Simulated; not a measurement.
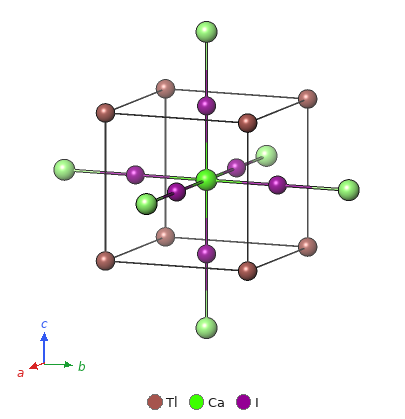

A ball-and-stick picture of a crystal structure, seen slightly off an axis. Atoms at the boundary of the conventional unit cell (the box) are drawn once for each face, edge or corner they touch. Atoms of adjacent cells appear where they bond to atoms in the box, in fainter colours.

CaTlI3, space group P4/mmm (No. 123), a = 6.216 Å, b = 6.216 Å, c = 6.052 Å, α = 90.00°, β = 90.00°, γ = 90.00°. The structure was taken from a structure type filled with these elements by a generator (whether the compound takes this form wasn't checked). The cell was then strained or its atoms displaced on purpose. It went into a calculation with the program.

This one geometry was computed with an electronic-structure code (DFT, plane waves, PAW) at three levels of theory: r2SCAN, PBE and HSE06. It was relaxed with r2SCAN and then strained.

How does the band gap change with the level of theory?

Answer. PBE: a gap of 2.50 eV, indirect; r2SCAN: a gap of 2.90 eV, indirect; HSE06: a gap of 3.38 eV, indirect.

Collect the results in a table.

Answer.
| level | cutoff (eV) | k-mesh of the run's cell | gap (eV) | pressure (GPa) |
| --- | --- | --- | --- | --- |
| r2SCAN | 500 | 4×4×4 | 2.90 | -0.5 |
| PBE | 420 | 4×4×4 | 2.50 | -0.1 |
| HSE06 | 420 | 2×2×2 | 3.38 | -0.1 |

Gaps are taken on the k-mesh, the band path or extra points of each run.

Wall time of the runs with 5 atoms in the input: PBE single point, 2.7 s; r2SCAN single point, 6.7 s; HSE06 single point, 36 s. They ran on 2 threads (processor not recorded). Each time covers all that its run computed. The program was a development build.
